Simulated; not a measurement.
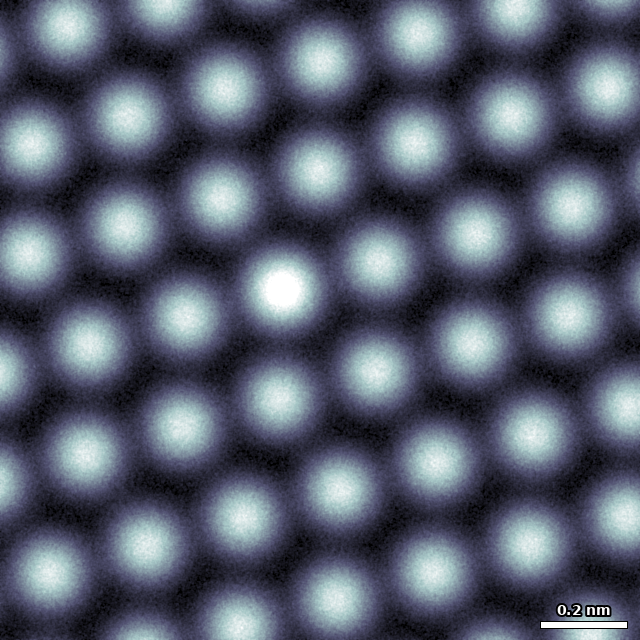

HAADF-like image of Mo (P6_3/mmc, No. 194) along [100]. Simulated incoherent Z contrast: every atom adds Z^1.8 spread by a probe of 1.30 Å full width; channelling and multiple scattering are left out. The probe carries 15 % of its weight in a tail 2.5 times as wide. The display is stretched by a gamma of 0.65; percentages refer to the linear signal. Shot noise was added.

The sample is 4 repeats (11.0 Å) thick. One point defect was put into the perfect crystal, without relaxing the atoms around it. Brightness is counted from the darkest point of the image. Host structure: the geometry given to an electronic-structure calculation, possibly off equilibrium; the starting structure was generated, so it need not be a known form of this composition.

### Where is the defect (in Å from the left and the top edge), and what does its contrast suggest?

At about 7 Å from the left and 7 Å from the top. The column is brighter, which points to a heavier atom. The column holds 4 atoms (Mo) through the sample, and one Mo atom is replaced by W, so its peak rises to about 150 % of that of its equals.

Cost: the calculation behind this (2 atoms in its input) took 21 s of wall time on one thread of Intel Xeon Platinum 8259CL (Skylake/Cascade Lake). Command: `dft run input.yaml --threads 1 --pin off --max-ram 3584MiB --backend cpu --events-out ev --progress --plain --runs-dir out`. The host was shared, and the program was a development build.
